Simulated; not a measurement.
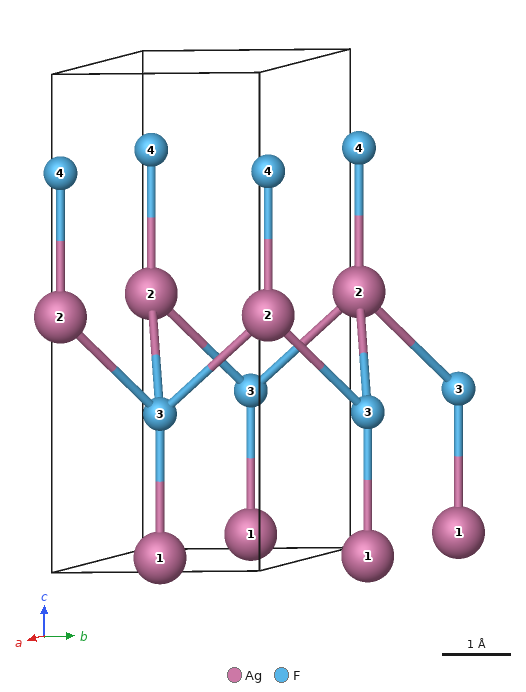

This is a crystal of AgF (built on the wurtzite type) at its r2SCAN-relaxed geometry. Style: ball-and-stick. Shown: the cell of the calculation, repeated 2 × 2 × 1 with one cell outlined, from a free direction.

The calculation used DFT, PBE, plane waves, PAW. Set-up: plane-wave cutoff 420 eV; k-point mesh 12 × 12 × 4; occupations fermi dirac; smearing width 0.02 eV; no spin polarisation.

Now this is done to it. All lengths are scaled by +3.0 % (volume +9.3 %). The atoms were relaxed with r2SCAN under that strain, and this is a single point on that geometry.

> What is the effect?

The energy falls by 6.3 meV per atom. The pressure goes from 3.9 to −1.8 GPa. The principal stresses (compression positive) are −4.9 GPa along c and −0.3 GPa across it. The largest forces, 0.083 eV/Å, act on Ag1, Ag2, F3 and F4; on F3 it points along −c. The band gap: 0.37 eV before, 0.39 eV after. Near-neighbour distances before and after: Ag–F 2.148 → 2.223 Å, Ag–F 2.377 → 2.442 Å. The space group stays P6_3mc (No. 186).

Drawn alike, the variant:

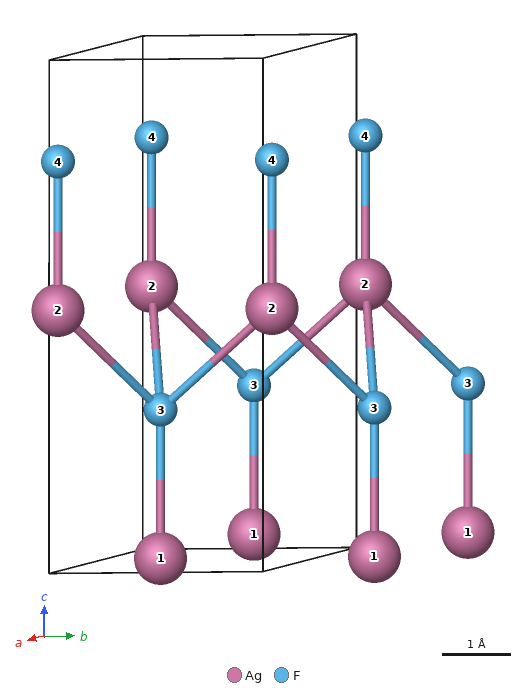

Timing: of two timed runs behind this (PBE single point; inputs of 4 atoms), the shorter took 4.1 s of wall time and the longer 4.2 s, on 2 threads (processor not recorded). Launch command: `dft run input.yaml --threads 2 --pin off --max-ram 2211MiB --backend cpu --events-out ev --progress --plain --runs-dir out`. The program was a development build.
